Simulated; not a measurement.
**Li: density, localisation and related maps**

The calculation's input:

```
crystal:
  lattice:
    - [2.8830743716, 0.0, 0.0]
    - [0.0, 2.8830743716, 0.0]
    - [0.0, 0.0, 2.8830743716]
  atoms:
    - { symbol: Li, position: [0.0, 0.0, 0.0] }
hamiltonian:
  xc: revpbe
  pseudopotentials:
    kind: paw
    paw:
      Li: "pseudopotentials/Li.paw"
basis:
  ecutwfc: 420
  fft_grid_basis: typed
kpoints:
  mp_grid: { grid: [13, 13, 13], shift: [0, 0, 0] }
magnetization:
  spin_polarized: false
scf:
  occupations: { method: fermi_dirac, width: 0.1 }
  lower_state_search: "off"
output:
  stress: true
  write_density: true
  write_potential: true
  elf: true
  volumetric_format: npy
```

Below, planes, directions and counts refer to the conventional cell (a = 2.88 Å, b = 2.88 Å, c = 2.88 Å, α = 90.00°, β = 90.00°, γ = 90.00°).

Space group Pm-3m; set up as Li, simple cubic; a generated structure, not necessarily the stable one; changed on purpose from its base cell (volume × 1.12); computed without spin polarisation.

The calculation used DFT, revPBE, plane waves (420 eV) with PAW, scalar-relativistic.

The density is the valence pseudo-density of a PAW calculation; it isn't the true density close to the nuclei.

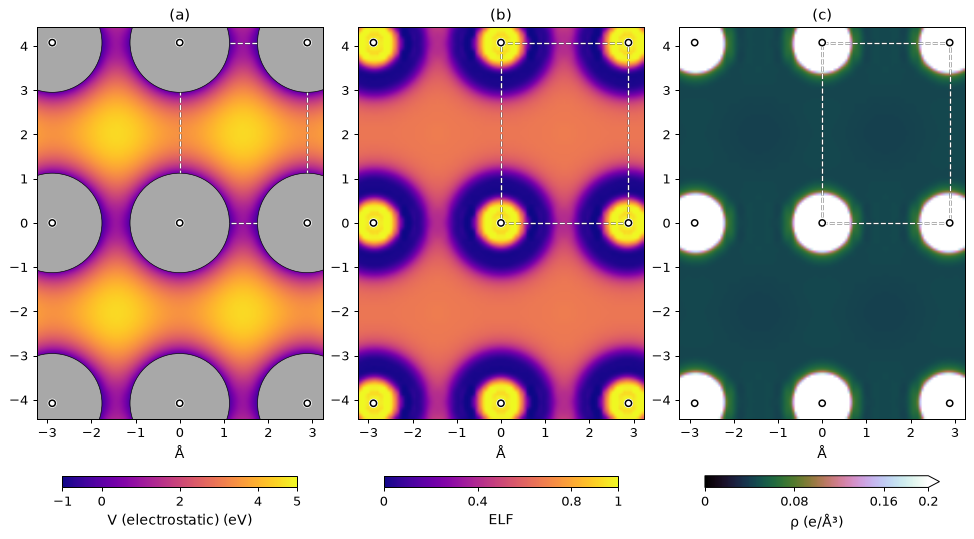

Figure 1. (a) electrostatic potential (local pseudopotential plus Hartree) felt by an electron; (b) electron localisation function; (c) valence electron density on the (011) plane of the conventional cell. Circles mark the nuclei in the plane (Li). Grey discs cover the atomic cores in the potential map.

Q: Describe what can be read from this map.

A:
- The plane passes through Li nuclei.
- Li–Li (2.88 Å): ρ at the midpoint is about 0.05 e/Å³; the ELF is about 0.40 at the midpoint.
- Between the atoms the lowest density in this plane is 0.04 e/Å³.
- The features right at Li lie inside the PAW spheres, where the map follows smoothed inner orbitals and isn't to be read closely.
- Outside the cores the potential energy rises away from the atoms and is highest about 2.5 Å from the nearest atoms; its zero is arbitrary.

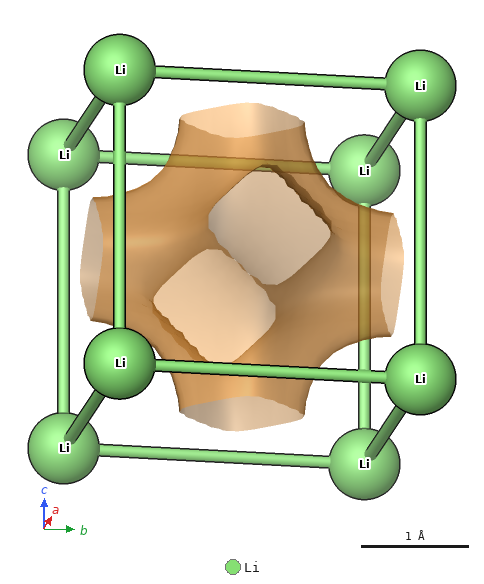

Figure 2. Isosurface of the ELF at 0.6 (orange), seen at an oblique angle. Only the valence region is drawn (cores and ρ < 0.01 e/Å³ removed). Sticks mark near contacts.

Q: Where are the electrons localised?

A: The ELF exceeds this value in one network that runs through the whole crystal, counted in one cell of 1 atoms. Any copies at cell faces, edges or corners count once. There are no localised bonds or lone pairs at this value.

Q: Does the calculation give a band gap?

A: It has no gap at the Fermi level at this level of theory.

Cost: the revPBE equation of state behind this took 0.67 s on 2 threads (processor not recorded). The program was a development build.
